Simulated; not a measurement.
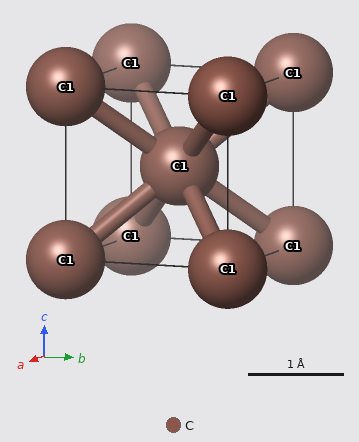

Fig. 1: The structure as given in the input (ball-and-stick view of the cell 2 times as large as that of the calculation, set on its symmetry axes, seen slightly off an axis; atoms are numbered from 1 in the order of the input).

## Run report: C, geometry relaxation

System: C (Im-3m, 1 atom in the cell).
Method: DFT, PBE, PAW with the program's default frozen-core files, scalar-relativistic, no spin polarisation.

The structure was built on a prototype by a generator; it need not be a known phase. Its volume is 0.42 times that of the source entry. It belongs to a series of runs on one base structure; here: bcc relaxed under pressure, PAW files. Figures and captions count atoms from 1; the log counts them from 0 in places.

**Output**
```
Engine: dft, x86_64-unknown-linux-gnu
Pseudopotentials: kind: paw
Pseudopotential: C, paw, valence charge 4, recommended cutoff 420 eV (normal), C.paw
Functional definition: PBE
  parameter kappa = 0.804
  parameter beta = 0.06672455060314922
  exchange = pbe_x(kappa = kappa, mu = beta*pi^2/3)
  correlation = pbe_c(beta = beta)
Crystal: 1 atoms, lattice volume = 3.119 Å³
Basis set: ecut = 420 eV, 55 PW (Γ), exchange–correlation on 24×24×24 points (8 copies of the dense FFT grid, shifted against one another)
Bands: 6, of which v1, the nominal top of the filled ones, is band 2 counted from 1 (1 counted from 0)
Symmetry: 48 space group operations
Space group: Im-3m (ITA 229), of the structure as read, at distance tolerance 1.5e-5 Å
k-points: 752 of 27000
Non-local potential: C, projectors of the file, l = 0: 2, l = 1: 2, l = 2: 1
PAW form: soft (Blöchl's): semilocal exchange-correlation on the pseudo side does not see the compensation charge
PAW one-centre angular grid: C, 110 points (default); XC on 64 Gauss nodes
Initial density: superposition of atomic densities (neutral atoms: chi_scale 0, normalization atom), corrected by the library's trained network
Initial wavefunctions: pseudopotential atomic-orbital guess
Functional: x = pbe(κ = 0.804, μ = 0.2195149727645171), c = pbe(β = 0.06672455060314922)
SCF iter   1: F=—  HF=-242.807960 eV  |F-HF|=—  |Δ(HF+E_count)|=         —  Δρ=2.90e-2  dr2=4.62e-3  ethr=1.77e-3  ⟨swp⟩=3.8  Hψ=32118  notcnv=0
preconditioner: auto → none  [metal: Δε(μ)=0.005 eV  Ē_g=35.707 eV  σ=0.080 eV  W_gap=0.02  n_scr=0 (ndim 8)  ℏωp=42.1 eV  f_vac=0.000  D(μ)=0.18/eV (n_scr^D=0)]
SCF iter   2: F=—  HF=-242.813168 eV  |F-HF|=—  |Δ(HF+E_count)|=   5.21e-3  Δρ=1.48e-2  dr2=1.20e-3  ethr=1.15e-4  ⟨swp⟩=1.0  Hψ=10528  notcnv=0
SCF iter   3: F=—  HF=-242.814889 eV  |F-HF|=—  |Δ(HF+E_count)|=   1.72e-3  Δρ=1.22e-4  dr2=8.55e-8  ethr=3.00e-5  ⟨swp⟩=1.0  Hψ=4339  notcnv=0
SCF iter   4: F=—  HF=-242.814889 eV  |F-HF|=—  |Δ(HF+E_count)|=   6.68e-7  Δρ=1.33e-5  dr2=1.45e-9  ethr=2.14e-9  ⟨swp⟩=2.0  Hψ=5868  notcnv=0
iter 5 did not close the SCF: its close was put off for the readings that it lacked (scf_convergence_deferred on its scf_iter line)
SCF iter   5: F=-242.814889 eV  HF=-242.814889 eV  |F-HF|=6.88e-12  |Δ(HF+E_count)|=  4.22e-10  Δρ=1.64e-6  dr2=3.01e-11  ethr=3.63e-11  ⟨swp⟩=2.1  Hψ=5778  notcnv=0
SCF iter   6: F=-242.814889 eV  HF=-242.814889 eV  |F-HF|=2.27e-13  |Δ(HF+E_count)|=  5.29e-12  Δρ=2.74e-7  dr2=8.66e-13  ethr=1.00e-12  ⟨swp⟩=3.5  Hψ=15942  notcnv=0
SCF 1 converged in 6 iterations: F = -242.814889 eV  dr2 = 8.66e-13
  greatest PAW one-centre occupation: 0.731 electrons in one spin orbital (limit 2), on the C atom at site 0 (counted from 0), in its partial waves of l = 0
relax step   1: F+E_penalty+E_count = -242.81488852 eV  Δ(F+E_penalty+E_count) = +0.000e0 eV  max|allowed force component| = 0.000e0 eV/Å  Δτ_max = 0.0000 Å  P = +627.494 GPa  Ω = 3.119 Å³  (6 SCF iters, accepted)
Crystal: 1 atoms, lattice volume = 3.147 Å³
Initial density: handed on by an earlier stage of this run
Initial wavefunctions: those handed on with the density
iter 1 solved again at ethr=5.62e-7 eV; its pass at ethr=3.10e-3 eV (dr2=2.25e-5 eV) is discarded
SCF iter   1: F=—  HF=-242.923801 eV  |F-HF|=—  |Δ(HF+E_count)|=         —  Δρ=1.36e-3  dr2=2.18e-5  ethr=5.62e-7  ⟨swp⟩=1.0  Hψ=38341  notcnv=0
preconditioner: auto → none  [metal: Δε(μ)=0.017 eV  Ē_g=35.492 eV  σ=0.080 eV  W_gap=0.05  n_scr=0 (ndim 8)  ℏωp=41.9 eV  f_vac=0.000  D(μ)=0.19/eV (n_scr^D=0)]
SCF iter   2: F=—  HF=-242.923812 eV  |F-HF|=—  |Δ(HF+E_count)|=   1.09e-5  Δρ=6.09e-4  dr2=4.29e-6  ethr=5.44e-7  ⟨swp⟩=1.0  Hψ=4512  notcnv=0
SCF iter   3: F=-242.923817 eV  HF=-242.923817 eV  |F-HF|=1.39e-8  |Δ(HF+E_count)|=   4.48e-6  Δρ=1.37e-5  dr2=1.12e-9  ethr=2.50e-9  ⟨swp⟩=5.0  Hψ=17709  notcnv=0
SCF 2 converged in 3 iterations: F = -242.923817 eV  dr2 = 1.12e-9
  greatest PAW one-centre occupation: 0.730 electrons in one spin orbital (limit 2), on the C atom at site 0 (counted from 0), in its partial waves of l = 0
relax step   2: F+E_penalty+E_count = -242.92381681 eV  Δ(F+E_penalty+E_count) = -1.089e-1 eV  max|allowed force component| = 0.000e0 eV/Å  Δτ_max = 0.0000 Å  P = +609.430 GPa  Ω = 3.147 Å³  energy of the carried Pulay correction = -3.574e-4 eV  (3 SCF iters, dr2 threshold 1.00e-7 eV, accepted)
Crystal: 1 atoms, lattice volume = 3.162 Å³
iter 1 solved again at ethr=1.55e-7 eV; its pass at ethr=3.10e-3 eV (dr2=6.20e-6 eV) is discarded
SCF iter   1: F=—  HF=-242.980188 eV  |F-HF|=—  |Δ(HF+E_count)|=         —  Δρ=7.13e-4  dr2=6.00e-6  ethr=1.55e-7  ⟨swp⟩=1.0  Hψ=38071  notcnv=0
preconditioner: auto → none  [metal: Δε(μ)=0.012 eV  Ē_g=35.373 eV  σ=0.080 eV  W_gap=0.04  n_scr=0 (ndim 8)  ℏωp=41.8 eV  f_vac=0.000  D(μ)=0.19/eV (n_scr^D=0)]
SCF iter   2: F=—  HF=-242.980192 eV  |F-HF|=—  |Δ(HF+E_count)|=   3.16e-6  Δρ=3.20e-4  dr2=1.19e-6  ethr=1.50e-7  ⟨swp⟩=1.0  Hψ=4512  notcnv=0
SCF iter   3: F=-242.980193 eV  HF=-242.980193 eV  |F-HF|=3.87e-9  |Δ(HF+E_count)|=   1.39e-6  Δρ=7.53e-6  dr2=3.54e-10  ethr=2.50e-9  ⟨swp⟩=4.8  Hψ=17425  notcnv=0
SCF 3 converged in 3 iterations: F = -242.980193 eV  dr2 = 3.54e-10
  greatest PAW one-centre occupation: 0.729 electrons in one spin orbital (limit 2), on the C atom at site 0 (counted from 0), in its partial waves of l = 0
relax step   3: F+E_penalty+E_count = -242.98019300 eV  Δ(F+E_penalty+E_count) = -5.638e-2 eV  max|allowed force component| = 0.000e0 eV/Å  Δτ_max = 0.0000 Å  P = +600.129 GPa  Ω = 3.162 Å³  energy of the carried Pulay correction = -5.452e-4 eV  (3 SCF iters, dr2 threshold 1.00e-7 eV, accepted)
Initial wavefunctions: pseudopotential atomic-orbital guess (no wavefunctions were taken with the density)
iter 1 solved again at ethr=4.47e-9 eV; its pass at ethr=3.10e-3 eV (dr2=1.79e-7 eV) is discarded
SCF iter   1: F=—  HF=-242.980830 eV  |F-HF|=—  |Δ(HF+E_count)|=         —  Δρ=1.87e-4  dr2=1.60e-7  ethr=4.47e-9  ⟨swp⟩=2.5  Hψ=44852  notcnv=0
SCF iter   2: F=—  HF=-242.980829 eV  |F-HF|=—  |Δ(HF+E_count)|=   3.65e-7  Δρ=9.25e-5  dr2=3.64e-8  ethr=4.01e-9  ⟨swp⟩=1.0  Hψ=4514  notcnv=0
SCF iter   3: F=-242.980829 eV  HF=-242.980829 eV  |F-HF|=5.68e-11  |Δ(HF+E_count)|=   2.54e-8  Δρ=3.97e-6  dr2=8.27e-11  ethr=9.00e-12  ⟨swp⟩=4.0  Hψ=16325  notcnv=0
SCF 4 converged in 3 iterations: F = -242.980829 eV  dr2 = 8.27e-11
relax step   4: F+E_penalty+E_count = -242.98082929 eV  Δ(F+E_penalty+E_count) = -6.363e-4 eV  max|allowed force component| = 0.000e0 eV/Å  Δτ_max = 0.0000 Å  P = +600.460 GPa  Ω = 3.162 Å³  stress off target by 4.60e-1 GPa  SCF on the basis re-selected at this cell (its energy is not comparable with the rows above)  (3 SCF iters)
basis re-selected at this cell: Δ(F+E_penalty+E_count) = -6.363e-4 eV, ΔP = +0.331 GPa vs the last step (what re-selecting the basis moved, of the pressure what is left beyond the Pulay correction that the steps carried, after the strain that the cell walked since its last selection, with what the two solves' SCF thresholds leave and, on support functions, any second-order correction that the steps lacked; it is no measure of the basis error at this ecutwfc). This SCF's stress stands 4.60e-1 GPa from its target on what of the cell is left free (relax.cell.stress_tol is 3.00e-1 GPa) and its largest allowed force component is 0.00e0 eV/Å (relax.f_tol is 5.00e-3 eV/Å): not within both, so this SCF does not close the relaxation
Crystal: 1 atoms, lattice volume = 3.163 Å³
iter 1 solved again at ethr=4.12e-10 eV; its pass at ethr=3.10e-3 eV (dr2=1.65e-8 eV) is discarded
SCF iter   1: F=—  HF=-242.983609 eV  |F-HF|=—  |Δ(HF+E_count)|=         —  Δρ=3.64e-5  dr2=1.60e-8  ethr=4.12e-10  ⟨swp⟩=1.0  Hψ=38158  notcnv=0
preconditioner: auto → none  [metal: Δε(μ)=0.013 eV  Ē_g=35.367 eV  σ=0.080 eV  W_gap=0.04  n_scr=0 (ndim 8)  ℏωp=41.8 eV  f_vac=0.000  D(μ)=0.19/eV (n_scr^D=0)]
SCF iter   2: F=-242.983608 eV  HF=-242.983608 eV  |F-HF|=2.81e-9  |Δ(HF+E_count)|=   4.15e-7  Δρ=1.63e-5  dr2=3.17e-9  ethr=3.99e-10  ⟨swp⟩=5.0  Hψ=12946  notcnv=0
SCF 5 converged in 2 iterations: F = -242.983608 eV  dr2 = 3.17e-9
relax step   5: F+E_penalty+E_count = -242.98360845 eV  Δ(F+E_penalty+E_count) = -2.779e-3 eV  max|allowed force component| = 0.000e0 eV/Å  Δτ_max = 0.0000 Å  P = +600.002 GPa  Ω = 3.163 Å³  energy of the carried Pulay correction = -9.571e-6 eV  (2 SCF iters, dr2 threshold 1.00e-7 eV, accepted)
iter 1 solved again at ethr=7.88e-11 eV; its pass at ethr=3.10e-3 eV (dr2=3.15e-9 eV) is discarded
SCF iter   1: F=—  HF=-242.983609 eV  |F-HF|=—  |Δ(HF+E_count)|=         —  Δρ=1.64e-5  dr2=3.18e-9  ethr=7.88e-11  ⟨swp⟩=3.1  Hψ=46585  notcnv=0
SCF iter   2: F=—  HF=-242.983608 eV  |F-HF|=—  |Δ(HF+E_count)|=   4.20e-7  Δρ=7.39e-6  dr2=6.36e-10  ethr=7.88e-11  ⟨swp⟩=1.0  Hψ=4519  notcnv=0
SCF iter   3: F=-242.983608 eV  HF=-242.983608 eV  |F-HF|=2.05e-12  |Δ(HF+E_count)|=  8.17e-10  Δρ=1.72e-7  dr2=1.85e-13  ethr=9.00e-12  ⟨swp⟩=4.7  Hψ=12133  notcnv=0
SCF 6 converged in 3 iterations: F = -242.983608 eV  dr2 = 1.85e-13
relax step   6: F+E_penalty+E_count = -242.98360845 eV  Δ(F+E_penalty+E_count) = -1.614e-10 eV  max|allowed force component| = 0.000e0 eV/Å  Δτ_max = 0.0000 Å  P = +600.007 GPa  Ω = 3.163 Å³  stress off target by 6.79e-3 GPa  SCF on the basis re-selected at this cell (its energy is not comparable with the rows above)  (3 SCF iters)
```

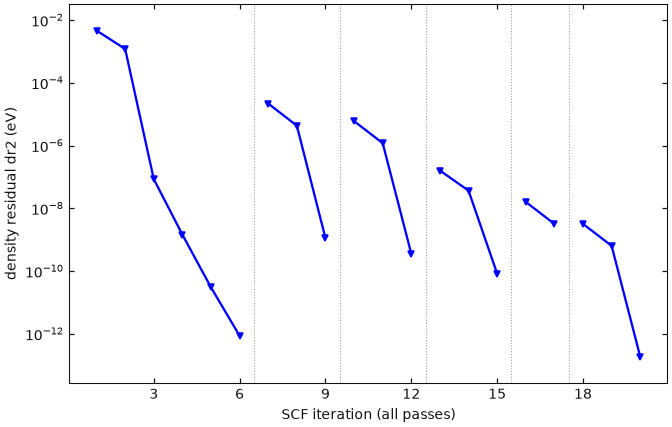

Fig. 2: Convergence of the self-consistent field: density residual dr2 against the SCF iteration. The dotted lines part the SCF passes of the relaxation: geometry steps, rejected trials and re-solves on a re-selected basis. The 6 passes take 2 to 6 iterations each, 20 in all.

```
basis re-selected at this cell: Δ(F+E_penalty+E_count) = -1.614e-10 eV, ΔP = +0.005 GPa vs the last step (what re-selecting the basis moved, of the pressure what is left beyond the Pulay correction that the steps carried, after the strain that the cell walked since its last selection, with what the two solves' SCF thresholds leave and, on support functions, any second-order correction that the steps lacked; it is no measure of the basis error at this ecutwfc). This SCF's stress stands 6.79e-3 GPa from its target on what of the cell is left free (relax.cell.stress_tol is 3.00e-1 GPa) and its largest allowed force component is 0.00e0 eV/Å (relax.f_tol is 5.00e-3 eV/Å): within both
SCF converged after 3 iterations
Free energy (F): -242.983608 eV
Harris-Foulkes:  -242.983608 eV  (|F-HF|=2.05e-12)
Internal energy: -242.979633 eV  (E = F + TS)
E sigma→0 (E₀):  -242.981621 eV
Entropy (-TS):   -0.003976 eV (-3.976 meV/atom)
Fermi energy:    29.139180 eV
--- Per-component energies (eV) ---
  E_band       = 64.065437
  E_kinetic    = 109.402808
  E_local      = -4.258155  (includes V_loc(G=0)·N_el)
  E_nonlocal   = 30.491132
  E_hartree    = 1.227902
  E_xc         = -53.798923
  E_vxc        = -67.238005  (∫ρ·V_xc dr)
  E_paw        = -99.362287  (= ΣΔE_a)
  E_vpaw       = -6.788155  (= ΣTr[D̂ρ^β])
  E_aug_tail   = 0.000006  (compensation charges beyond the density's cutoff)
  E_ewald      = -226.682116
  E_smearing   = -0.003976  (= −TS)
  E_closure    = 0.000000  (closes the sum)
  Σ components = -242.983608   (vs F -242.983608, Δ=0.00e0)
--- Forces (eV/Å), atoms counted from 1 ---
  atom   1  C     -0.00000000    -0.00000000     0.00000000
  max |Σ_I F_I| component: 4.62e-33 eV/Å
--- Stress (GPa, compression-positive) ---
      600.006791      -0.000000       0.000000
        0.000000     600.006791       0.000000
        0.000000       0.000000     600.006791
  P = ⅓ Tr σ = 600.0068 GPa (6000.068 kbar)
--- Band table (eV; the first three rows and the last of 752) ---
  k-point 0: bands = ["-4.1866", "47.4667", "47.4667", "47.4667", "76.9208", "76.9208"]
  k-point 1: bands = ["-4.1102", "47.2341", "47.2798", "47.4225", "76.0991", "76.1885"]
  k-point 2: bands = ["-3.8809", "46.5204", "46.7484", "47.2897", "73.9325", "74.3124"]
  k-point 751: bands = ["24.5454", "24.5454", "24.5454", "40.5920", "40.5920", "42.6847"]
--- Relaxed structure (4 steps of the walk, 4 accepted, 2 SCFs on fresh bases) ---
  F+E_penalty+E_count = -242.98360845 eV   max|allowed force component| = 0.000e0 eV/Å   (the final SCF, on the basis selected at the relaxed cell)
  cell:  # Å, volume = 3.1628 Å³
    - [-0.9247076463706172, 0.9247076463706172, 0.9247076463706172]
    - [0.9247076463706172, -0.9247076463706172, 0.9247076463706172]
    - [0.9247076463706172, 0.9247076463706172, -0.9247076463706172]
  atoms:
    - { symbol: C, position: [0.0, 0.0, 0.0] }
```

**File rho_z.tsv**
```
# z_ang	rho[e/angstrom^3]
# format = dft-planar-average/11
# lattice	-0.924707646	0.924707646	0.924707646
# lattice	0.924707646	-0.924707646	0.924707646
# lattice	0.924707646	0.924707646	-0.924707646
# sites	1
# site	6	0.000000000	0.000000000	0.000000000
0.000000	1.436912e0
0.133470	1.416962e0
0.266940	1.358931e0
0.400410	1.272103e0
0.533880	1.177856e0
0.667350	1.105027e0
0.800820	1.077699e0
0.934290	1.105027e0
1.067760	1.177856e0
1.201230	1.272103e0
1.334701	1.358931e0
1.468171	1.416962e0
```

**File v_z.tsv**
```
# z_ang	v_es[eV]	v_tot[eV]
# format = dft-planar-average/11
# xc	pbe
# density_cutoff_ev	1680
# datasets	C=:simpson_from_first_knot:soft
# lattice	-0.924707646	0.924707646	0.924707646
# lattice	0.924707646	-0.924707646	0.924707646
# lattice	0.924707646	0.924707646	-0.924707646
# sites	1
# site	6	0.000000000	0.000000000	0.000000000
0.000000	-6.329980e0	-2.418603e1
0.133470	-4.982773e0	-2.272954e1
0.266940	-1.360028e0	-1.880551e1
0.400410	3.583128e0	-1.344946e1
0.533880	8.731845e0	-7.884869e0
0.667350	1.285868e1	-3.443878e0
0.800820	1.451978e1	-1.663615e0
0.934290	1.285868e1	-3.443878e0
1.067760	8.731845e0	-7.884869e0
1.201230	3.583128e0	-1.344946e1
1.334701	-1.360028e0	-1.880551e1
1.468171	-4.982773e0	-2.272954e1
```

**Trajectory as extended XYZ (Å, eV, eV/Å), 6 frames, from step=1 to step=6**
```
1
Lattice="-0.9204 0.9204 0.9204 0.9204 -0.9204 0.9204 0.9204 0.9204 -0.9204" Properties=species:S:1:pos:R:3:forces:R:3 step=1 energy=-242.81489 pressure_GPa=627.49
C     0.0000    0.0000    0.0000    0.0000   0.0000   0.0000
1
Lattice="-0.9232 0.9232 0.9232 0.9232 -0.9232 0.9232 0.9232 0.9232 -0.9232" Properties=species:S:1:pos:R:3:forces:R:3 step=2 energy=-242.92382 pressure_GPa=609.43
C     0.0000    0.0000    0.0000    0.0000   0.0000   0.0000
1
Lattice="-0.9246 0.9246 0.9246 0.9246 -0.9246 0.9246 0.9246 0.9246 -0.9246" Properties=species:S:1:pos:R:3:forces:R:3 step=3 energy=-242.98019 pressure_GPa=600.13
C     0.0000    0.0000    0.0000    0.0000   0.0000   0.0000
1
Lattice="-0.9246 0.9246 0.9246 0.9246 -0.9246 0.9246 0.9246 0.9246 -0.9246" Properties=species:S:1:pos:R:3:forces:R:3 step=4 energy=-242.98083 pressure_GPa=600.46
C     0.0000    0.0000    0.0000    0.0000   0.0000   0.0000
1
Lattice="-0.9247 0.9247 0.9247 0.9247 -0.9247 0.9247 0.9247 0.9247 -0.9247" Properties=species:S:1:pos:R:3:forces:R:3 step=5 energy=-242.98361 pressure_GPa=600.00
C     0.0000    0.0000    0.0000    0.0000   0.0000   0.0000
1
Lattice="-0.9247 0.9247 0.9247 0.9247 -0.9247 0.9247 0.9247 0.9247 -0.9247" Properties=species:S:1:pos:R:3:forces:R:3 step=6 energy=-242.98361 pressure_GPa=600.01
C     0.0000    0.0000    0.0000    0.0000   0.0000   0.0000
```

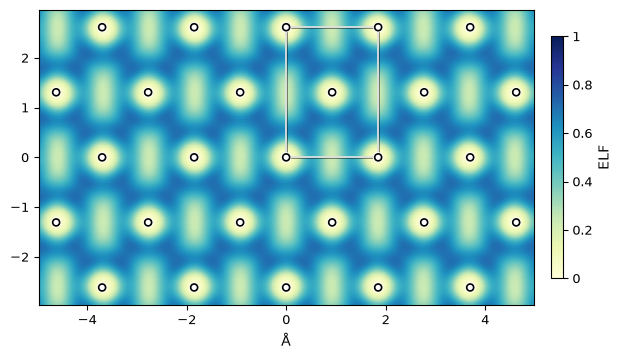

Fig. 3: Electron localisation function on the (101̄) plane of the conventional cell. Circles mark the nuclei in the plane (C). C–C (1.60 Å): the ELF peaks at about 0.70 between the atoms. In a PAW calculation such maps are meaningful between the atoms, not at the nuclei.

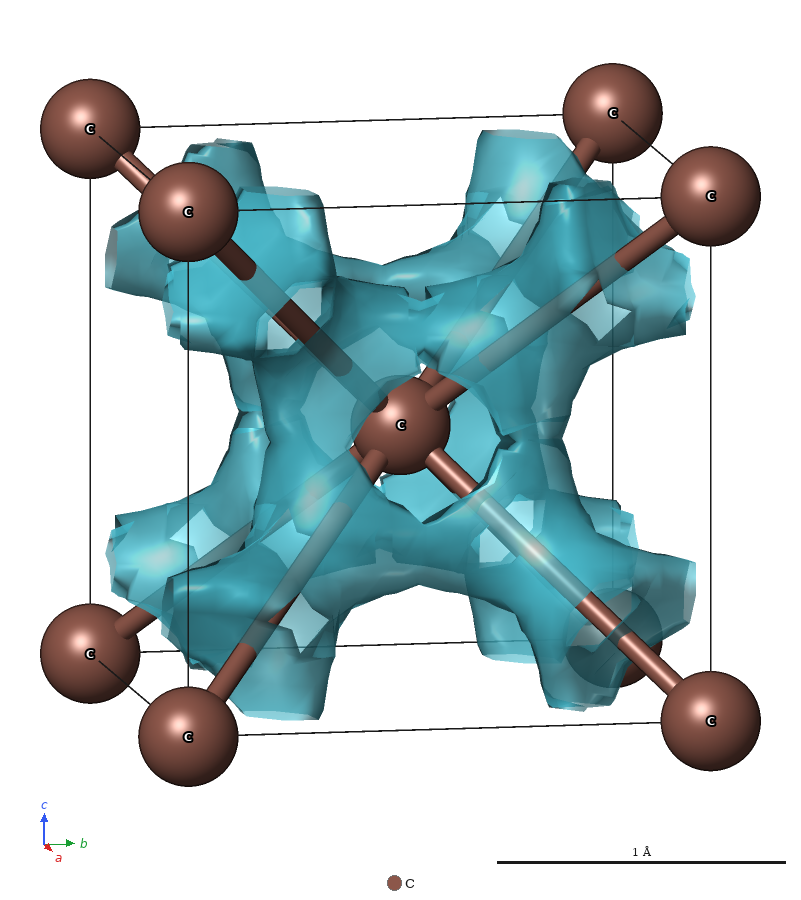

Fig. 4: Isosurface of the electron localisation function at 0.6 (cyan), seen slightly off an axis. Core shells and regions of very low density are left out. Sticks mark near contacts. The outline is the cell set on symmetry axes. Values along some short contacts: C–C (1.60 Å): the ELF peaks at about 0.70 between the atoms.

This output came from the following input.

**The input**
```yaml
crystal:
  lattice:
    - [-0.9203952864, 0.9203952864, 0.9203952864]
    - [0.9203952864, -0.9203952864, 0.9203952864]
    - [0.9203952864, 0.9203952864, -0.9203952864]
  atoms:
    - { symbol: C, position: [0.0, 0.0, 0.0] }
kpoints:
  mp_grid: { grid: [30, 30, 30] }
scf:
  occupations: { method: fermi_dirac, width: 0.08 }
hamiltonian:
  xc: pbe
  pseudopotentials: { kind: paw }
output:
  forces: true
  stress: true
  eigenvalues: true
  write_density: true
  write_potential: true
  elf: true
  volumetric_format: npy
relax:
  f_tol: 0.005
  max_steps: 40
  cell: { p_target: 600.0, stress_tol: 0.3 }
```

Launch command:
```bash
dft run input.yaml --threads 1 --pin off --max-ram 3584MiB --backend cpu --events-out ev --progress --plain --runs-dir out
```

**Key numbers**

| quantity | value |
| --- | --- |
| outcome | converged |
| space group (tolerance 0.01 Å) | Im-3m (229) |
| electrons treated | 4 |
| free energy | −242.9836 eV |
| Fermi energy | 29.139 eV |
| pressure | 600.01 GPa |
| final volume | 3.16 Å³ |
| largest force (length of the vector) at the end | under 0.001 eV/Å |
| final cell | a = 1.602 Å, b = 1.602 Å, c = 1.602 Å, α = 109.47°, β = 109.47°, γ = 109.47° |
| hardware | 1 thread of Intel Xeon (Sapphire Rapids), 64 GiB of memory available, shared host |
| wall time | 13 s |
| peak memory | 0.36 GiB |

**Notes**

The cell was relaxed to the target pressure of the input; what is minimised is then the enthalpy E + pV.
